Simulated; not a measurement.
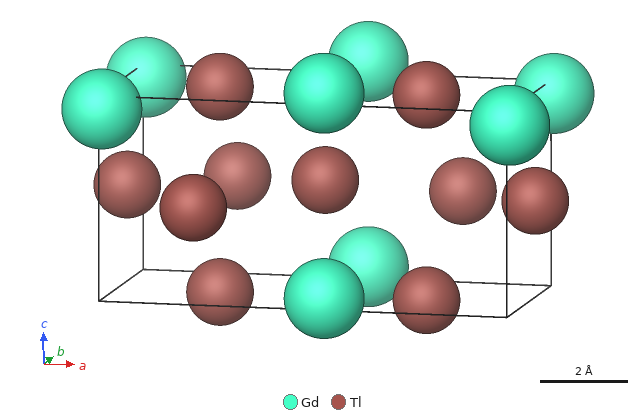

The image is a spheres-only drawing of a crystal, viewed slightly off an axis. The parallelepiped is the simulation cell.

```xyz
8
Lattice="9.6708 0.0300 -0.0319 0.0150 4.8056 -0.0052 -0.0159 -0.0052 4.8234" Properties=species:S:1:pos:R:3 pbc="T T T"
Gd    0.0151    0.1856    4.4871
Gd    5.3725    4.7318    0.2661
Tl    0.1518    2.3887    2.3720
Tl    4.8578    2.3384    2.6596
Tl    2.2934    4.5826    2.3097
Tl    7.6747    4.4301    2.1755
Tl    2.3429    2.3855    4.7528
Tl    7.2718    2.2398    4.7634
```

Computational set-up: DFT, PAW plane waves, PBE, a 420 eV plane-wave basis, k-point mesh 2×4×4, Fermi-Dirac smearing of 0.1 eV, collinear spins. The state is ferromagnetic.

What charge does Bader's analysis assign to each element?

Gd +1.29 e; Tl -0.53 to -0.33 e.

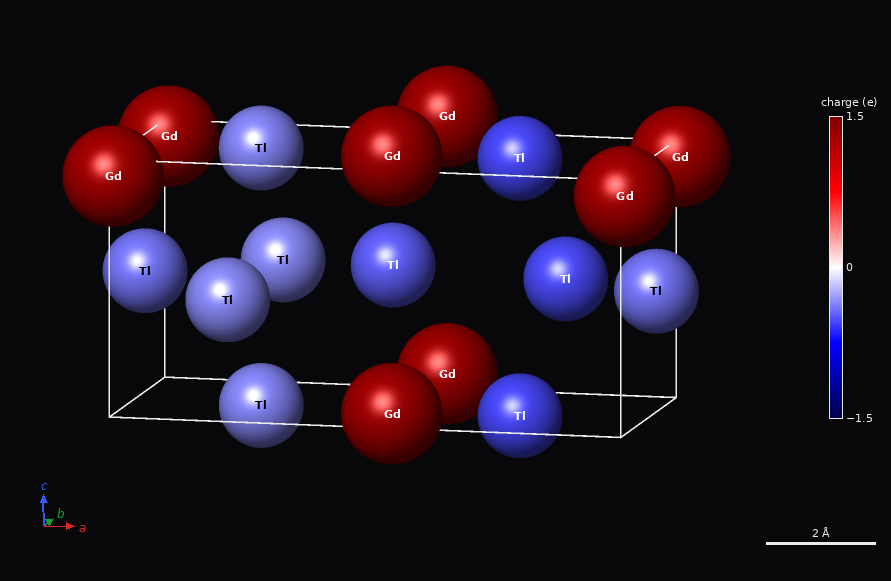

The atoms coloured by those charges.

The picture shows a known structure type with the cell strained and the atoms shaken on purpose; the geometry isn't optimised. It was run through an electronic-structure code as a DFT input.

At this level of theory the cell isn't at rest (force components up to 1.6 eV/Å), so its distances can differ from those at equilibrium, the more so the softer the solid, and its magnetic state may change on relaxation.

Time and hardware: the run behind this (8 atoms in its input) took 1.9 min of wall time on one thread (processor not recorded). The program was a development build.
